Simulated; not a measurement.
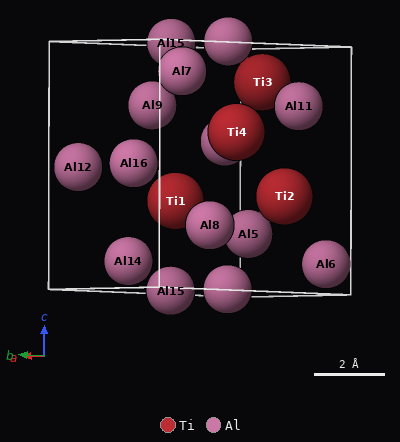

Fig. 1: The structure as given in the input (spheres-only view of the cell of the calculation, seen at an oblique angle; atoms are numbered from 1 in the order of the input). An atom can appear more than once, as a periodic image.

## Density-of-states calculation, with input and output: TiAl3

TiAl3 (P1, 16 atoms in the cell), computed with DFT r2SCAN, scalar-relativistic, plane waves, PAW, no spin polarisation.

The structure was made by a generator; it need not be a known phase. It belongs to a series of runs on one base structure; here: atoms packed at random at 1.25 times the crystal's volume, relaxed. Figures and captions count atoms from 1; the log counts them from 0 in places.

**The input**
```yaml
crystal:
  lattice:
    - [5.14295, -0.113236, 0.045984]
    - [-0.033681, 7.095667, -0.01475]
    - [0.121681, -0.008324, 7.091645]
  atoms:
    - { symbol: Ti, position: [0.5855302651, 0.5786093861, 0.3664289786] }
    - { symbol: Ti, position: [0.0751293843, 0.3048099768, 0.3883724123] }
    - { symbol: Ti, position: [0.6593549974, 0.0842595364, 0.8611527471] }
    - { symbol: Ti, position: [0.0746179891, 0.5562576741, 0.6403020083] }
    - { symbol: Al, position: [0.5861165912, 0.1971952955, 0.2449170331] }
    - { symbol: Al, position: [0.107695658, 0.0674073668, 0.1225780349] }
    - { symbol: Al, position: [0.1053134989, 0.8222937484, 0.8775493193] }
    - { symbol: Al, position: [0.0905383376, 0.6846933563, 0.2603738841] }
    - { symbol: Al, position: [0.5854954359, 0.7003237125, 0.7480395177] }
    - { symbol: Al, position: [0.3516995118, 0.439991075, 0.0119445596] }
    - { symbol: Al, position: [0.149245186, 0.18800381, 0.7566871442] }
    - { symbol: Al, position: [0.8475301251, 0.934695879, 0.4942264627] }
    - { symbol: Al, position: [0.5679402011, 0.3321041118, 0.6133309735] }
    - { symbol: Al, position: [0.5744585584, 0.829367304, 0.1158015226] }
    - { symbol: Al, position: [0.8477728666, 0.4510574558, 0.0105217208] }
    - { symbol: Al, position: [0.351424961, 0.9323455745, 0.5050785055] }
basis:
  ecutwfc: 500
kpoints:
  mp_grid: { grid: [7, 5, 5] }
hamiltonian:
  xc: r2scan
scf:
  occupations: { method: gaussian, width: 0.1 }
  n_extra_bands: 8
output:
  forces: true
  stress: true
  eigenvalues: true
  populations: true
  dos:
    method: { smearing: { sigma: 0.1, scheme: gaussian } }
    projected: true
    de: 0.02
  write_density: true
  write_potential: true
  elf: true
  volumetric_format: npy
```

Machine: 2 threads of Intel Xeon @ 2.70GHz, 189 GiB of memory available, shared host.

Launched with:
```bash
dft run input.yaml --threads 2 --pin off --max-ram 5120MiB --backend cpu --events-out ev --progress --plain --runs-dir out
```

**What the program printed**
```
scf.n_extra_bands = 8 over 42 filled bands (N_el = 84.0): the run solves 50 bands
Engine: dft, x86_64-unknown-linux-gnu
Pseudopotentials: kind: paw
Pseudopotential: Ti, paw, valence charge 12, recommended cutoff 500 eV (meta_gga), Ti.paw
Pseudopotential: Al, paw, valence charge 3, recommended cutoff 500 eV (meta_gga), Al.paw
Functional definition: r2SCAN
  parameter k0 = 0.174
  parameter k1 = 0.065
  parameter a1 = 4.9479
  exchange = r2scan_x(k0 = k0, k1 = k1, a1 = a1)
  correlation = r2scan_c
Crystal: 16 atoms, lattice volume = 258.726 Å³
Basis set: ecut = 500 eV, 6577 PW (Γ), exchange–correlation on 160×216×216 points (64 copies of the dense FFT grid, shifted against one another)
Bands: 50, of which v1, the nominal top of the filled ones, is band 42 counted from 1 (41 counted from 0)
Symmetry: 1 space group operations
Space group: P1 (ITA 1), of the structure as read, at distance tolerance 6.4e-5 Å
k-points: 88 of 175 (time reversal used)
Non-local potential: Ti, projectors of the file, l = 0: 3, l = 1: 2, l = 2: 3, l = 3: 1
Non-local potential: Al, projectors of the file, l = 0: 2, l = 1: 2, l = 2: 1
PAW form: soft (Blöchl's): semilocal exchange-correlation on the pseudo side does not see the compensation charge
PAW frozen core: Ti, regenerated for the run's functional (the file was generated under x = pbe(κ = 0.804, μ = 0.2195149727645171), c = pbe(β = 0.06672455060314922))
PAW frozen core: Al, regenerated for the run's functional (the file was generated under x = pbe(κ = 0.804, μ = 0.2195149727645171), c = pbe(β = 0.06672455060314922))
PAW one-centre angular grid: Ti, 590 points (default); XC on 160 Gauss nodes
PAW one-centre angular grid: Al, 302 points (default); XC on 160 Gauss nodes
Initial density: superposition of atomic densities (neutral atoms: chi_scale 0, normalization atom), corrected by the library's trained network
Initial wavefunctions: pseudopotential atomic-orbital guess
Functional: x = r2scan, c = r2scan; τ floored in thin density (d = 2e-4 eV/Å³)
SCF iter   1: F=—  HF=-16505.443036 eV  |F-HF|=—  |Δ(HF+E_count)|=         —  Δρ=1.16e-2  dr2=4.93e-1  dr2_τ=1.15e-1  ethr=1.77e-3  ⟨swp⟩=7.4  Hψ=20968  notcnv=0
preconditioner: auto → Kerker (q_TF=auto, 2.262 Å⁻¹)  [metal: Δε(μ)=0.025 eV  Ē_g=4.795 eV  σ=0.100 eV  W_gap=0.14  n_scr=46 (ndim 8)  ℏωp=16.6 eV  f_vac=0.000  D(μ)=8.37/eV (n_scr^D=62)]
SCF iter   2: F=—  HF=-16505.614443 eV  |F-HF|=—  |Δ(HF+E_count)|=   1.71e-1  Δρ=6.44e-3  dr2=1.68e-1  dr2_τ=1.41e-2  ethr=5.87e-4  ⟨swp⟩=3.0  Hψ=10039  notcnv=0  defer=160
SCF iter   3: F=—  HF=-16505.605906 eV  |F-HF|=—  |Δ(HF+E_count)|=   8.54e-3  Δρ=3.77e-3  dr2=7.34e-2  dr2_τ=1.91e-3  ethr=1.99e-4  ⟨swp⟩=2.0  Hψ=5716  notcnv=0  defer=160
SCF iter   4: F=—  HF=-16505.604858 eV  |F-HF|=—  |Δ(HF+E_count)|=   1.05e-3  Δρ=2.97e-3  dr2=4.25e-2  dr2_τ=1.77e-3  ethr=8.73e-5  ⟨swp⟩=2.0  Hψ=5584  notcnv=0  defer=160
SCF iter   5: F=—  HF=-16505.601877 eV  |F-HF|=—  |Δ(HF+E_count)|=   2.98e-3  Δρ=1.03e-3  dr2=5.00e-3  dr2_τ=3.70e-5  ethr=5.06e-5  ⟨swp⟩=1.4  Hψ=4284  notcnv=0  defer=160
SCF iter   6: F=—  HF=-16505.601498 eV  |F-HF|=—  |Δ(HF+E_count)|=   3.78e-4  Δρ=4.26e-4  dr2=9.55e-4  dr2_τ=3.02e-5  ethr=5.95e-6  ⟨swp⟩=2.0  Hψ=4770  notcnv=0  defer=160
SCF iter   7: F=—  HF=-16505.601433 eV  |F-HF|=—  |Δ(HF+E_count)|=   6.58e-5  Δρ=1.11e-4  dr2=4.22e-5  dr2_τ=3.17e-6  ethr=1.14e-6  ⟨swp⟩=2.0  Hψ=5019  notcnv=0  defer=160
SCF iter   8: F=—  HF=-16505.601489 eV  |F-HF|=—  |Δ(HF+E_count)|=   5.60e-5  Δρ=3.32e-5  dr2=2.55e-6  dr2_τ=1.15e-7  ethr=5.03e-8  ⟨swp⟩=2.5  Hψ=6139  notcnv=0  defer=160
SCF iter   9: F=—  HF=-16505.601489 eV  |F-HF|=—  |Δ(HF+E_count)|=   9.06e-7  Δρ=8.90e-6  dr2=3.15e-7  dr2_τ=5.79e-9  ethr=3.04e-9  ⟨swp⟩=2.0  Hψ=6284  notcnv=0  defer=160
SCF iter  10: F=—  HF=-16505.601490 eV  |F-HF|=—  |Δ(HF+E_count)|=   8.88e-8  Δρ=8.28e-6  dr2=3.89e-7  dr2_τ=1.15e-8  ethr=1.19e-10  ⟨swp⟩=17.1  Hψ=29639  notcnv=0
SCF iter  11: F=-16505.601489 eV  HF=-16505.601489 eV  |F-HF|=1.88e-8  |Δ(HF+E_count)|=   2.34e-8  Δρ=2.20e-6  dr2=2.42e-8  dr2_τ=1.02e-9  ethr=1.19e-10  ⟨swp⟩=6.9  Hψ=25649  notcnv=0
SCF 1 converged in 11 iterations: F = -16505.601489 eV  dr2 = 2.42e-8
  greatest PAW one-centre occupation: 1.001 electrons in one spin orbital (limit 2), on the Ti atom at site 0 (counted from 0), in its partial waves of l = 1
```

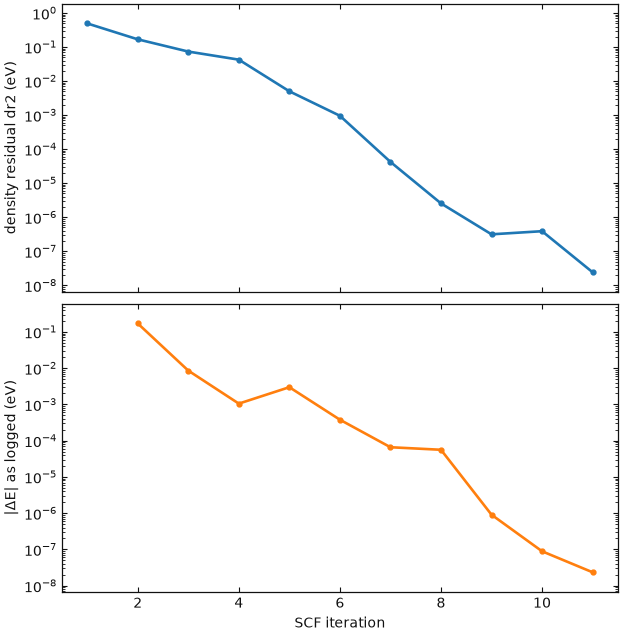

Fig. 2: Convergence of the self-consistent field: density residual dr2 and size of the energy change against the SCF iteration. The residual falls almost steadily, with no more than small rises.

```
SCF converged after 11 iterations
Free energy (F): -16505.601489 eV
Harris-Foulkes:  -16505.601489 eV  (|F-HF|=1.88e-8)
Internal energy: -16505.559901 eV  (E = F + TS)
E sigma→0 (E₀):  -16505.580695 eV
Entropy (-TS):   -0.041588 eV (-2.599 meV/atom)
Fermi energy:    9.467519 eV
--- Per-component energies (eV) ---
  E_band       = -688.567607
  E_kinetic    = 1376.221912
  E_local      = -5254.867836  (includes V_loc(G=0)·N_el)
  E_nonlocal   = 150.425894
  E_hartree    = 2332.219984
  E_xc         = -816.023568
  E_vxc        = -909.775921  (∫ρ·V_xc dr)
  E_paw        = -9908.066826  (= ΣΔE_a)
  E_vpaw       = -766.177711  (= ΣTr[D̂ρ^β])
  E_aug_tail   = 0.000362  (compensation charges beyond the density's cutoff)
  E_vtau       = 51.163775  (kinetic-family band-sum trace: ∫τ·v_τ [+ j·A + Jᵃ·Aᵃ] dr)
  E_ewald      = -4383.734700
  E_core_change = -1.735125  (= ΣΔE_core)
  E_smearing   = -0.041588  (= −TS)
  E_closure    = 0.000000  (closes the sum)
  Σ components = -16505.601489   (vs F -16505.601489, Δ=0.00e0)
--- Forces (eV/Å), atoms counted from 1 ---
  atom   1  Ti     0.08279633    -0.02109104     0.02155371
  atom   2  Ti     0.01383001     0.11973221    -0.01807349
  atom   3  Ti    -0.22560956    -0.14122750     0.14714374
  atom   4  Ti     0.01516880     0.01983850    -0.12232750
  atom   5  Al     0.05817137     0.02437777    -0.07189794
  atom   6  Al    -0.07828634     0.05821815    -0.14037860
  atom   7  Al    -0.07290750     0.13959903    -0.06001920
  atom   8  Al    -0.03988011    -0.19445211     0.19498869
  atom   9  Al     0.06437266     0.07122949    -0.02576123
  atom  10  Al    -0.01023167    -0.04211880     0.05233816
  atom  11  Al    -0.07337245    -0.09576020     0.09383903
  atom  12  Al     0.00589950    -0.02147554     0.12156880
  atom  13  Al     0.14733485     0.10684400    -0.11211314
  atom  14  Al     0.12013761     0.13375724    -0.13774874
  atom  15  Al     0.00017715    -0.12525902     0.01512258
  atom  16  Al    -0.00760468    -0.03220992     0.04181026
  max |Σ_I F_I| component: 4.51e-5 eV/Å
--- Stress (GPa, compression-positive) ---
       -0.948041      -0.189405       0.230148
       -0.189405       0.901913       0.383809
        0.230148       0.383809       0.925369
  P = ⅓ Tr σ = 0.2931 GPa (2.931 kbar)
--- Band table (eV; the first three rows and the last of 88) ---
  k-point 0: bands = ["-49.5333", "-49.4502", "-49.4336", "-49.3547", "-24.9650", "-24.8507", "-24.7767", "-24.7525", "-24.7463", "-24.7150", "-24.6518", "-24.6240", "-24.6195", "-24.6109", "-24.5280", "-24.3442", "-1.3958", "1.1221", "1.6545", "1.7590", "2.3762", "3.6419", "4.0630", "4.6547", "4.7549", "5.2220", "5.7031", "5.9299", "6.4658", "6.5687", "7.0673", "7.3040", "7.4696", "7.4710", "7.8429", "7.9917", "8.2386", "8.4057", "8.6065", "8.7705", "9.1293", "9.1382", "9.5355", "9.7097", "10.1763", "10.2950", "10.3195", "10.8769", "10.9854", "11.1652"]
  k-point 1: bands = ["-49.5333", "-49.4502", "-49.4336", "-49.3547", "-24.9650", "-24.8507", "-24.7766", "-24.7525", "-24.7463", "-24.7150", "-24.6518", "-24.6240", "-24.6194", "-24.6110", "-24.5280", "-24.3442", "-1.2760", "0.5347", "1.7129", "1.9333", "3.0181", "3.3151", "3.8120", "4.6340", "4.7086", "5.6301", "5.7431", "6.1009", "6.3626", "6.5658", "6.9166", "7.3596", "7.4400", "7.7053", "7.7439", "7.8624", "8.2188", "8.3890", "8.5790", "8.7484", "8.9623", "9.1306", "9.6327", "9.7384", "10.0786", "10.3759", "10.4962", "10.8875", "10.9256", "11.1777"]
  k-point 2: bands = ["-49.5333", "-49.4502", "-49.4336", "-49.3547", "-24.9650", "-24.8508", "-24.7765", "-24.7524", "-24.7463", "-24.7151", "-24.6518", "-24.6241", "-24.6193", "-24.6111", "-24.5281", "-24.3443", "-0.9461", "-0.2012", "1.9560", "2.1689", "2.7302", "3.2237", "4.2505", "4.8075", "4.8887", "5.1834", "5.6308", "6.1772", "6.5719", "6.6918", "7.0290", "7.3025", "7.4142", "7.6163", "7.8043", "7.9258", "8.1455", "8.3665", "8.5414", "8.5828", "8.8874", "9.0897", "9.4429", "9.8332", "10.0505", "10.4570", "10.6041", "10.7423", "11.0836", "11.2977"]
  k-point 87: bands = ["-49.5329", "-49.4502", "-49.4336", "-49.3551", "-24.9656", "-24.8562", "-24.7741", "-24.7531", "-24.7435", "-24.7150", "-24.6761", "-24.6194", "-24.6025", "-24.5998", "-24.5373", "-24.3444", "-0.1260", "0.7575", "1.3878", "2.0364", "2.3382", "2.9047", "3.5946", "3.8506", "4.3332", "4.6047", "4.9448", "5.6314", "5.9107", "6.2647", "6.6187", "7.0354", "7.8736", "8.1053", "8.1950", "8.4170", "8.8496", "9.0441", "9.0831", "9.2133", "9.3709", "9.5500", "9.7199", "9.7809", "10.2560", "10.4760", "10.5789", "10.6487", "11.1946", "11.2174"]
--- Löwdin populations: 16 sites ---
  site symbol       q [e]
     0     Ti     11.4858
     1     Ti     11.4600
     2     Ti     11.4271
     3     Ti     11.4601
     4     Al      3.1893
     5     Al      3.0080
     6     Al      3.0075
     7     Al      3.2047
     8     Al      3.1885
     9     Al      3.0740
    10     Al      3.2062
    11     Al      3.1171
    12     Al      3.1803
    13     Al      3.0318
    14     Al      3.1178
    15     Al      3.0737
  spilling = 0.009143 (of n_electrons = 84.000000)
```

**File populations.tsv**
```
# site	symbol	l	j	q
# orbitals = lowdin
# n_electrons = 84.000000
# spilling = 0.009143
0	Ti	0_3S	-	1.845369
0	Ti	0_4S	-	0.514593
0	Ti	1_3P	-	5.983673
0	Ti	2_3D	-	3.142206
1	Ti	0_3S	-	1.861194
1	Ti	0_4S	-	0.546338
1	Ti	1_3P	-	5.982681
1	Ti	2_3D	-	3.069742
2	Ti	0_3S	-	1.851616
2	Ti	0_4S	-	0.494671
2	Ti	1_3P	-	5.982654
2	Ti	2_3D	-	3.098136
3	Ti	0_3S	-	1.861201
3	Ti	0_4S	-	0.546144
3	Ti	1_3P	-	5.982716
3	Ti	2_3D	-	3.070057
4	Al	0_3S	-	0.864661
4	Al	1_3P	-	2.324606
5	Al	0_3S	-	0.857827
5	Al	1_3P	-	2.150206
6	Al	0_3S	-	0.857876
6	Al	1_3P	-	2.149664
7	Al	0_3S	-	0.881533
7	Al	1_3P	-	2.323119
8	Al	0_3S	-	0.863733
8	Al	1_3P	-	2.324731
9	Al	0_3S	-	0.810386
9	Al	1_3P	-	2.263653
10	Al	0_3S	-	0.870218
10	Al	1_3P	-	2.336006
11	Al	0_3S	-	0.835509
11	Al	1_3P	-	2.281638
12	Al	0_3S	-	0.911634
12	Al	1_3P	-	2.268706
13	Al	0_3S	-	0.940753
13	Al	1_3P	-	2.091078
14	Al	0_3S	-	0.835484
14	Al	1_3P	-	2.282299
15	Al	0_3S	-	0.810052
15	Al	1_3P	-	2.263663
```

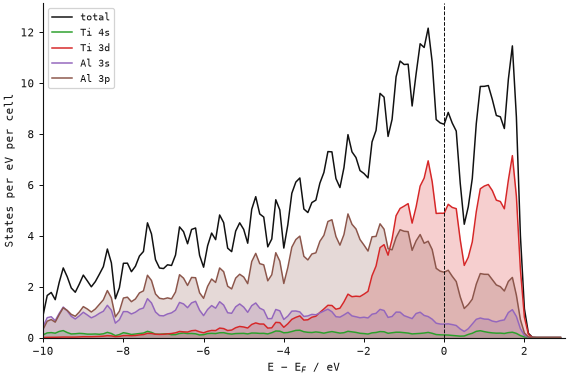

Fig. 3: Density of states (projected on Löwdin-orthogonalised atomic shells), with energies from the Fermi level. There are states at the Fermi level: a metal at this level of theory.

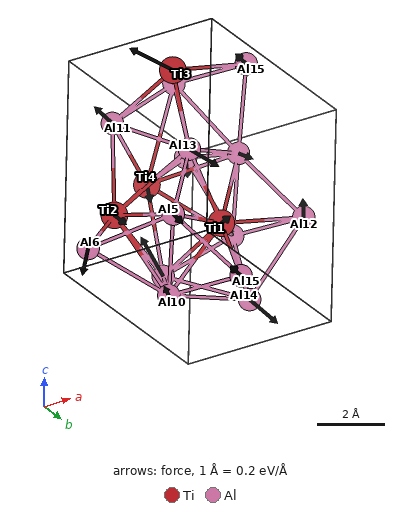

Fig. 4: Forces on the atoms as black arrows (ball-and-stick view of the cell of the calculation, seen at an oblique angle; atoms are numbered from 1 in the order of the input). The largest act on Ti3 (0.30 eV/Å); Al8 (0.28 eV/Å); Al14 (0.23 eV/Å); Al13 (0.21 eV/Å), among others. The geometry is not a stationary point of this energy.

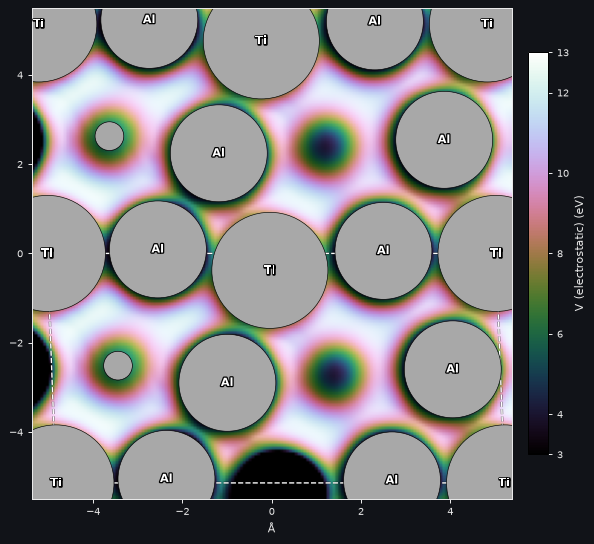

Fig. 5: Electrostatic potential (local pseudopotential plus Hartree) felt by an electron on the (010) plane of the conventional cell. Grey discs, where drawn, cover atomic cores. The section cuts through Ti and Al sites. Outside the cores the potential energy rises away from the atoms and is highest about 1.8 Å from the nearest atoms; outside the discs it spans about 9 eV, and its zero is arbitrary. In a PAW calculation such maps are meaningful between the atoms, not at the nuclei.

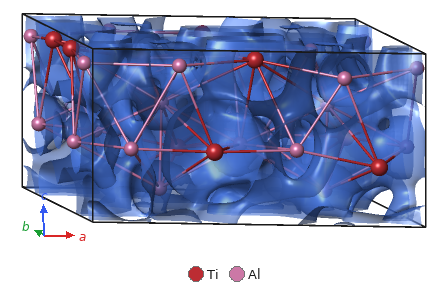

Fig. 6: Isosurface of the electron localisation function at 0.55 (blue), seen slightly off an axis. Core shells and regions of very low density are left out. Sticks mark near contacts. The outline is the cell set on symmetry axes. Along the contacts the grid gives the following. Ti–Al (2.48 Å): the ELF is about 0.30 at the midpoint (no localised pair between them).

**Summary**

| quantity | value |
| --- | --- |
| outcome | converged |
| space group (tolerance 0.01 Å) | P1 (1) |
| electrons treated | 84 |
| free energy | −16505.6015 eV |
| Fermi energy | 9.468 eV |
| gap on the k-point mesh | none (metallic) |
| pressure | 0.29 GPa |
| largest force (length of the vector) | 0.304 eV/Å |
| wall time | 2.6 min (CPU time 5.2 min) |
| peak memory | 1.5 GiB |
